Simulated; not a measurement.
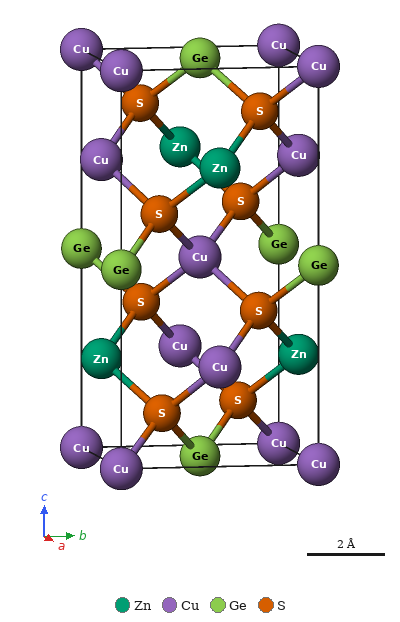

**Figure 1.** The structure as given in the input (ball-and-stick view of the cell 2 times as large as that of the calculation, set on its symmetry axes, seen slightly off an axis). An atom can appear more than once, as a periodic image. Near neighbours in the periodic cell (some may lie outside the picture): Zn has 4 S at 2.32 Å; Cu has 4 S at 2.26 to 2.27 Å; Ge has 4 S at 2.26 Å; S has 2 Cu at 2.26 to 2.27 Å, 1 Ge at 2.26 Å and 1 Zn at 2.32 Å.

**Run report: ZnCu$_{2}$GeS$_{4}$, single-point calculation**

- system: ZnCu$_{2}$GeS$_{4}$ (8 atoms in the cell)
- method: DFT r2SCAN, scalar-relativistic, plane waves, PAW, no spin polarisation

The structure was built on a prototype by a generator; it need not be a known phase. Figures and captions count atoms from 1; the log counts them from 0 in places.

### Input
```yaml
crystal:
  lattice:
    - [-2.6336077659, 2.6336077659, 5.2415832881]
    - [2.6336077659, -2.6336077659, 5.2415832881]
    - [2.6336077659, 2.6336077659, -5.2415832881]
  atoms:
    - { symbol: Zn, position: [0.25, 0.75, 0.5] }
    - { symbol: Cu, position: [0.0, 0.0, 0.0] }
    - { symbol: Cu, position: [0.75, 0.25, 0.5] }
    - { symbol: Ge, position: [0.5, 0.5, 0.0] }
    - { symbol: S, position: [0.3793853723, 0.8778231276, 1.0098515398] }
    - { symbol: S, position: [0.1221768724, 0.1320284122, 0.5015622447] }
    - { symbol: S, position: [0.8679715878, 0.3695338325, -0.0098515398] }
    - { symbol: S, position: [0.6304661675, 0.6206146277, 0.4984377553] }
basis:
  ecutwfc: 500
kpoints:
  mp_grid: { grid: [8, 8, 8] }
  band_path:
    path:
      - [0.0, 0.0, 0.0]
      - [0.0, 0.0, 0.5]
      - [0.25, 0.25, 0.25]
      - [0.0, 0.5, 0.0]
      - [0.5, 0.5, -0.5]
      - [0.3131127661, 0.6868872339, -0.3131127661]
      - [-0.3131127661, 0.3131127661, 0.3131127661]
      - [-0.1262255322, 0.1262255322, 0.5]
      - [0.5, 0.5, -0.1262255322]
    npoints: 1
hamiltonian:
  xc: r2scan
scf:
  occupations: { method: gaussian, width: 0.02 }
  n_extra_bands: 7
output:
  forces: true
  stress: true
  eigenvalues: true
  write_density: true
  write_potential: true
  elf: true
  volumetric_format: npy
```

Launched with:
```bash
dft run input.yaml --threads 4 --pin off --max-ram 10240MiB --backend cpu --events-out ev --progress --plain --runs-dir out
```

### What the program printed
```
scf.n_extra_bands = 7 over 44 filled bands (N_el = 88.0): the run solves 51 bands
Engine: dft, aarch64-unknown-linux-gnu
Pseudopotentials: kind: paw
Pseudopotential: Zn, paw, valence charge 12, recommended cutoff 500 eV (meta_gga), Zn.paw
Pseudopotential: Cu, paw, valence charge 19, recommended cutoff 500 eV (meta_gga), Cu.paw
Pseudopotential: Ge, paw, valence charge 14, recommended cutoff 500 eV (meta_gga), Ge.paw
Pseudopotential: S, paw, valence charge 6, recommended cutoff 500 eV (meta_gga), S.paw
Functional definition: r2SCAN
  parameter k0 = 0.174
  parameter k1 = 0.065
  parameter a1 = 4.9479
  exchange = r2scan_x(k0 = k0, k1 = k1, a1 = a1)
  correlation = r2scan_c
Crystal: 8 atoms, lattice volume = 145.420 Å³
Basis set: ecut = 500 eV, 3739 PW (Γ), exchange–correlation on 192×192×192 points (64 copies of the dense FFT grid, shifted against one another)
Bands: 51, of which v1, the nominal top of the filled ones, is band 44 counted from 1 (43 counted from 0)
Symmetry: 4 space group operations
Space group: I-4 (ITA 82), of the structure as read, at distance tolerance 5.3e-5 Å
k-points: 78 of 512 (time reversal used)
Non-local potential: Zn, projectors of the file, l = 0: 2, l = 1: 2, l = 2: 3, l = 3: 1
Non-local potential: Cu, projectors of the file, l = 0: 3, l = 1: 2, l = 2: 3, l = 3: 1
Non-local potential: Ge, projectors of the file, l = 0: 2, l = 1: 2, l = 2: 3, l = 3: 1
Non-local potential: S, projectors of the file, l = 0: 2, l = 1: 2, l = 2: 2
PAW form: soft (Blöchl's): semilocal exchange-correlation on the pseudo side does not see the compensation charge
PAW frozen core: Zn, regenerated for the run's functional (the file was generated under x = pbe(κ = 0.804, μ = 0.2195149727645171), c = pbe(β = 0.06672455060314922))
PAW frozen core: Cu, regenerated for the run's functional (the file was generated under x = pbe(κ = 0.804, μ = 0.2195149727645171), c = pbe(β = 0.06672455060314922))
PAW frozen core: Ge, regenerated for the run's functional (the file was generated under x = pbe(κ = 0.804, μ = 0.2195149727645171), c = pbe(β = 0.06672455060314922))
PAW frozen core: S, regenerated for the run's functional (the file was generated under x = pbe(κ = 0.804, μ = 0.2195149727645171), c = pbe(β = 0.06672455060314922))
PAW one-centre angular grid: Zn, 590 points (default); XC on 261 of its mesh's 2673 points in the sphere
PAW one-centre angular grid: Cu, 590 points (default); XC on 160 Gauss nodes
PAW one-centre angular grid: Ge, 590 points (default); XC on 160 Gauss nodes
PAW one-centre angular grid: S, 302 points (default); XC on 160 Gauss nodes
Initial density: superposition of atomic densities (neutral atoms: chi_scale 0, normalization atom), corrected by the library's trained network
Initial wavefunctions: pseudopotential atomic-orbital guess
Functional: x = r2scan, c = r2scan; τ floored in thin density (d = 2e-4 eV/Å³)
SCF iter   1: F=—  HF=-24518.856652 eV  |F-HF|=—  |Δ(HF+E_count)|=         —  Δρ=2.35e-2  dr2=5.11e-1  dr2_τ=3.01e-2  ethr=1.77e-3  ⟨swp⟩=7.1  Hψ=16050  notcnv=0  defer=1
preconditioner: auto → Resta (q_TF=auto, 2.509 Å⁻¹)  ε∞=5.4  [insulator: Δε(μ)=1.159 eV  Ē_g=12.455 eV  σ=0.020 eV  W_gap=1.00  n_scr=36 (ndim 8)  ℏωp=26.1 eV  f_vac=0.027  D(μ)=0.00/eV (n_scr^D=0)  ε∞_Penn≈5.4]
SCF iter   2: F=—  HF=-24518.898294 eV  |F-HF|=—  |Δ(HF+E_count)|=   4.16e-2  Δρ=1.78e-2  dr2=2.75e-1  dr2_τ=3.70e-3  ethr=5.81e-4  ⟨swp⟩=2.3  Hψ=8445  notcnv=0  defer=170
SCF iter   3: F=—  HF=-24518.821841 eV  |F-HF|=—  |Δ(HF+E_count)|=   7.65e-2  Δρ=5.82e-3  dr2=3.34e-2  dr2_τ=2.17e-4  ethr=3.12e-4  ⟨swp⟩=2.0  Hψ=7382  notcnv=0  defer=170
SCF iter   4: F=—  HF=-24518.817781 eV  |F-HF|=—  |Δ(HF+E_count)|=   4.06e-3  Δρ=1.80e-3  dr2=2.46e-3  dr2_τ=4.84e-5  ethr=3.80e-5  ⟨swp⟩=2.3  Hψ=6126  notcnv=0  defer=170
SCF iter   5: F=—  HF=-24518.817275 eV  |F-HF|=—  |Δ(HF+E_count)|=   5.06e-4  Δρ=7.25e-4  dr2=5.21e-4  dr2_τ=5.54e-6  ethr=2.80e-6  ⟨swp⟩=2.0  Hψ=6180  notcnv=0  defer=170
SCF iter   6: F=—  HF=-24518.817486 eV  |F-HF|=—  |Δ(HF+E_count)|=   2.11e-4  Δρ=4.84e-4  dr2=2.37e-4  dr2_τ=2.91e-6  ethr=5.92e-7  ⟨swp⟩=2.0  Hψ=6617  notcnv=0  defer=170
SCF iter   7: F=—  HF=-24518.817471 eV  |F-HF|=—  |Δ(HF+E_count)|=   1.51e-5  Δρ=4.04e-4  dr2=1.65e-4  dr2_τ=1.04e-6  ethr=2.69e-7  ⟨swp⟩=2.0  Hψ=7241  notcnv=0  defer=170
SCF iter   8: F=—  HF=-24518.817443 eV  |F-HF|=—  |Δ(HF+E_count)|=   2.75e-5  Δρ=1.40e-4  dr2=2.18e-5  dr2_τ=1.20e-7  ethr=1.87e-7  ⟨swp⟩=2.0  Hψ=4621  notcnv=0  defer=170
SCF iter   9: F=—  HF=-24518.817430 eV  |F-HF|=—  |Δ(HF+E_count)|=   1.30e-5  Δρ=2.98e-5  dr2=9.77e-7  dr2_τ=2.98e-8  ethr=2.48e-8  ⟨swp⟩=2.0  Hψ=5157  notcnv=0  defer=170
SCF iter  10: F=-24518.817431 eV  HF=-24518.817431 eV  |F-HF|=2.55e-8  |Δ(HF+E_count)|=   3.56e-7  Δρ=6.67e-6  dr2=7.98e-8  dr2_τ=1.31e-9  ethr=1.14e-10  ⟨swp⟩=12.8  Hψ=31274  notcnv=0
SCF 1 converged in 10 iterations: F = -24518.817431 eV  dr2 = 7.98e-8
  greatest PAW one-centre occupation: 1.000 electrons in one spin orbital (limit 2), on the Cu atom at site 1 (counted from 0), in its partial waves of l = 0
```

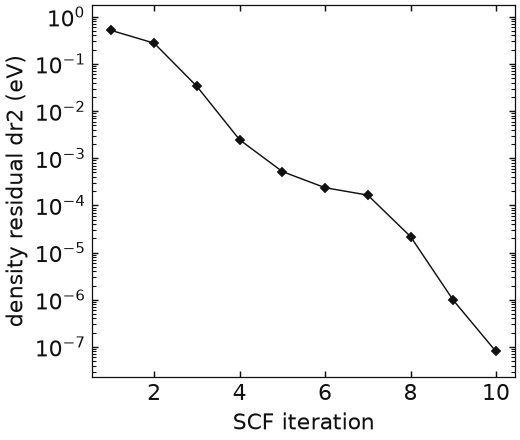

**Figure 2.** Convergence of the self-consistent field: density residual dr2 against the SCF iteration. The residual falls at every step.

```
NSCF: frozen V_eff on 9 k-points
SCF converged after 10 iterations
Free energy (F): -24518.817431 eV
Harris-Foulkes:  -24518.817431 eV  (|F-HF|=2.55e-8)
Internal energy: -24518.817431 eV  (E = F + TS)
E sigma→0 (E₀):  -24518.817431 eV
Fermi energy:    8.896496 eV
--- Per-component energies (eV) ---
  E_band       = -1187.120503
  E_kinetic    = 1271.154851
  E_local      = -16134.919588  (includes V_loc(G=0)·N_el)
  E_nonlocal   = 1957.730491
  E_hartree    = 7093.324713
  E_xc         = -726.814566
  E_vxc        = -747.514050  (∫ρ·V_xc dr)
  E_paw        = -9691.538280  (= ΣΔE_a)
  E_vpaw       = -1762.179142  (= ΣTr[D̂ρ^β])
  E_aug_tail   = 0.000248  (compensation charges beyond the density's cutoff)
  E_vtau       = 41.952655  (kinetic-family band-sum trace: ∫τ·v_τ [+ j·A + Jᵃ·Aᵃ] dr)
  E_ewald      = -8285.445633
  E_core_change = -2.309667  (= ΣΔE_core)
  E_smearing   = -0.000000  (= −TS)
  E_closure    = -0.000000  (closes the sum)
  Σ components = -24518.817431   (vs F -24518.817431, Δ=0.00e0)
--- Forces (eV/Å), atoms counted from 1 ---
  atom   1  Zn    -0.00000000    -0.00000000     0.00000000
  atom   2  Cu    -0.00000000    -0.00000000     0.00000000
  atom   3  Cu    -0.00000000     0.00000000     0.00000000
  atom   4  Ge    -0.00000000     0.00000000     0.00000000
  atom   5  S     -0.22366321     0.10836305    -0.11363167
  atom   6  S      0.10836305     0.22366321     0.11363167
  atom   7  S      0.22366321    -0.10836305    -0.11363167
  atom   8  S     -0.10836305    -0.22366321     0.11363167
  max |Σ_I F_I| component: 5.55e-17 eV/Å
--- Stress (GPa, compression-positive) ---
        1.474988      -0.000000      -0.000000
        0.000000       1.474988      -0.000000
       -0.000000      -0.000000       1.460446
  P = ⅓ Tr σ = 1.4701 GPa (14.701 kbar)
--- Band table (eV; the first three rows and the last of 78) ---
  k-point 0: bands = ["-107.2425", "-107.2221", "-63.1294", "-63.1026", "-63.1026", "-63.0682", "-63.0427", "-63.0427", "-18.0281", "-18.0263", "-18.0263", "-17.9773", "-17.9759", "-7.4928", "-5.5332", "-5.5289", "-5.5289", "-1.0776", "0.8386", "0.9372", "0.9385", "0.9385", "1.0276", "2.3034", "2.8167", "2.9434", "3.1146", "3.1146", "3.3443", "4.2858", "4.2858", "4.7521", "4.8192", "4.8192", "6.0791", "6.0874", "6.3266", "6.5999", "6.6271", "6.6271", "6.8028", "8.3250", "8.3250", "8.4089", "9.3841", "10.5641", "11.6187", "12.4724", "12.4724", "13.4008", "13.6578"]
  k-point 1: bands = ["-107.2425", "-107.2221", "-63.1294", "-63.1026", "-63.1026", "-63.0682", "-63.0427", "-63.0427", "-18.0281", "-18.0264", "-18.0264", "-17.9773", "-17.9759", "-7.4024", "-5.6266", "-5.5842", "-5.5326", "-0.9968", "0.8481", "0.9082", "0.9264", "0.9623", "1.0369", "2.1603", "2.5785", "2.8433", "3.1204", "3.3410", "3.6846", "4.1827", "4.3017", "4.6513", "4.8405", "4.8813", "6.1127", "6.1551", "6.3767", "6.4456", "6.5592", "6.7844", "6.9186", "7.7448", "8.1993", "8.2833", "9.8418", "10.9995", "11.9752", "12.3981", "12.4649", "13.3542", "13.7088"]
  k-point 2: bands = ["-107.2425", "-107.2221", "-63.1294", "-63.1026", "-63.1026", "-63.0682", "-63.0427", "-63.0427", "-18.0282", "-18.0264", "-18.0264", "-17.9772", "-17.9758", "-7.1580", "-5.8306", "-5.7114", "-5.5632", "-0.8797", "0.8379", "0.9027", "0.9189", "0.9995", "1.0501", "1.7528", "2.3834", "2.6920", "3.1534", "3.7063", "4.0440", "4.1380", "4.2894", "4.5437", "4.8981", "5.0246", "6.1875", "6.2729", "6.3574", "6.4938", "6.6243", "6.9327", "7.0607", "7.3032", "7.7829", "8.1648", "10.0566", "11.7297", "12.1425", "12.3872", "12.7516", "13.5664", "13.8891"]
  k-point 77: bands = ["-107.2425", "-107.2221", "-63.1294", "-63.1026", "-63.1026", "-63.0682", "-63.0427", "-63.0427", "-18.0281", "-18.0263", "-18.0263", "-17.9773", "-17.9759", "-7.0356", "-6.2740", "-5.5446", "-5.5446", "-0.8979", "0.8070", "0.8783", "0.8783", "0.9913", "1.2356", "1.9044", "3.2147", "3.4156", "3.4509", "3.4509", "3.4816", "4.3220", "4.3220", "4.7366", "4.8783", "4.8783", "5.8466", "6.2375", "6.3072", "6.4128", "7.0538", "7.1017", "7.1017", "7.3554", "7.4368", "7.4368", "10.0695", "10.7339", "10.7339", "11.0190", "11.9088", "12.5339", "12.8782"]
```

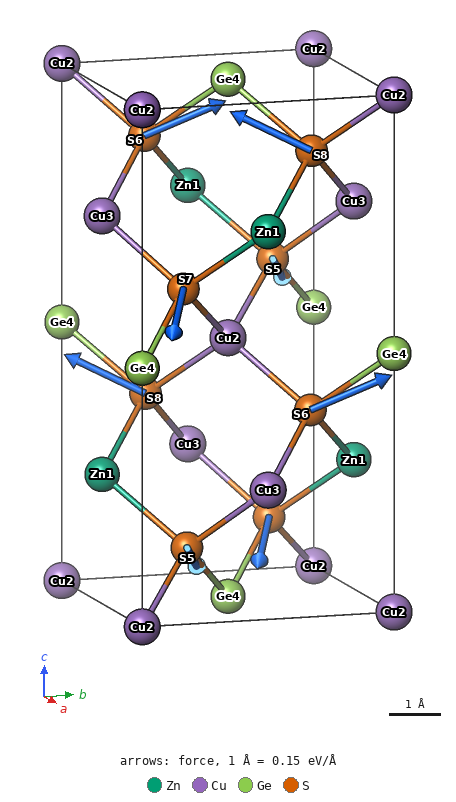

**Figure 3.** Forces on the atoms as blue arrows (ball-and-stick view of the cell 2 times as large as that of the calculation, set on its symmetry axes, seen at an oblique angle; atoms are numbered from 1 in the order of the input). The largest act on all 4 S atoms (0.27 eV/Å). The geometry is not a stationary point of this energy.

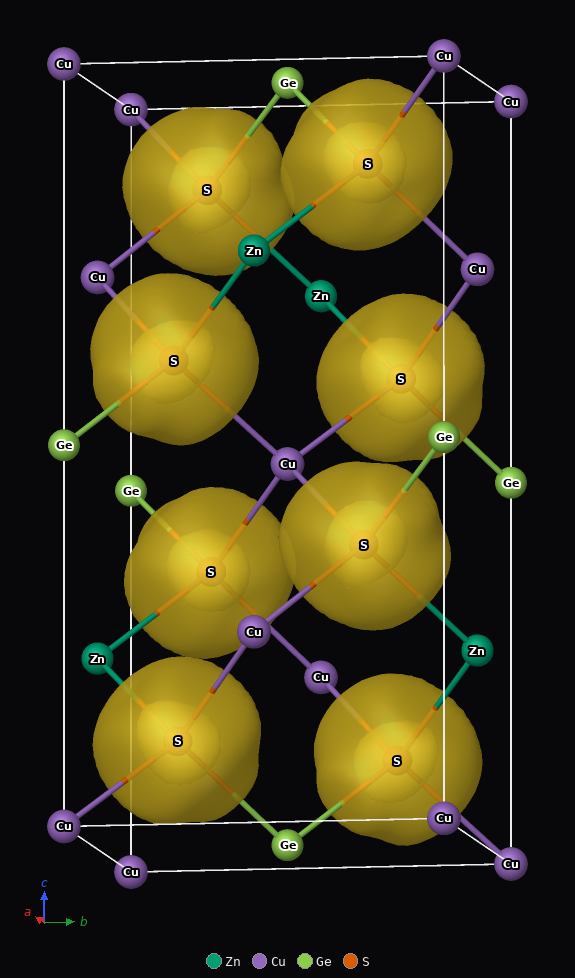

**Figure 4.** Isosurface of the ELF at 0.7 (yellow), seen at an oblique angle. Core shells and regions of very low density are left out. Sticks mark near contacts. The outline is the cell set on symmetry axes. Profiles from the grid: Cu–S (2.26 Å): the ELF is about 0.45 at the midpoint. Ge–S (2.26 Å): the ELF is about 0.75 at the midpoint. The fields are those of the smooth PAW valence density.

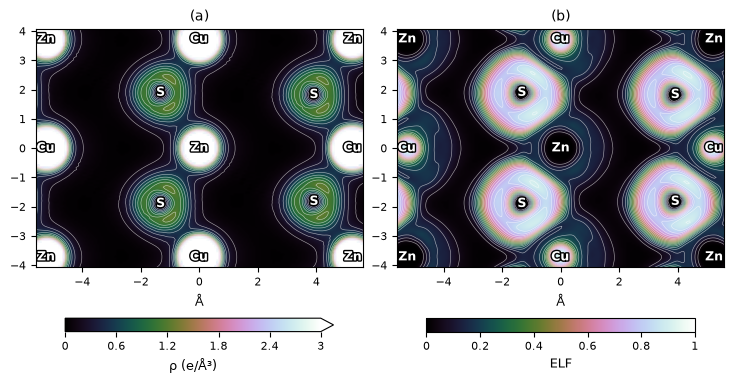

**Figure 5.** (a) valence charge density (pseudo); (b) ELF on the (11̄0) plane of the conventional cell. The section cuts through Zn, Cu and S sites. Cu–S (2.26 Å): ρ at the midpoint is about 0.57 e/Å³; the ELF is about 0.45 at the midpoint. Zn–S (2.32 Å): ρ is about 0.54 e/Å³ halfway; the ELF is about 0.60 at the midpoint. Away from the nuclei the density in this plane falls to 0.02 e/Å³ at its lowest. The strong features right at Cu lie inside the PAW spheres (semicore, d or f shells) and say nothing about bonding.

### Summary

- outcome: converged
- space group (tolerance 0.01 Å): I-4 (82)
- electrons treated: 88
- free energy: −24518.8174 eV
- Fermi energy: 8.896 eV
- gap on the k-point mesh: 0.98 eV
- gap on the band path: 0.98 eV
- pressure: 1.47 GPa
- largest force (length of the vector): 0.273 eV/Å
- hardware: 4 threads of Arm Neoverse N1, 60 GiB of memory available, shared host
- wall time: 76 s (CPU time 5 min)
- peak memory: 1.2 GiB
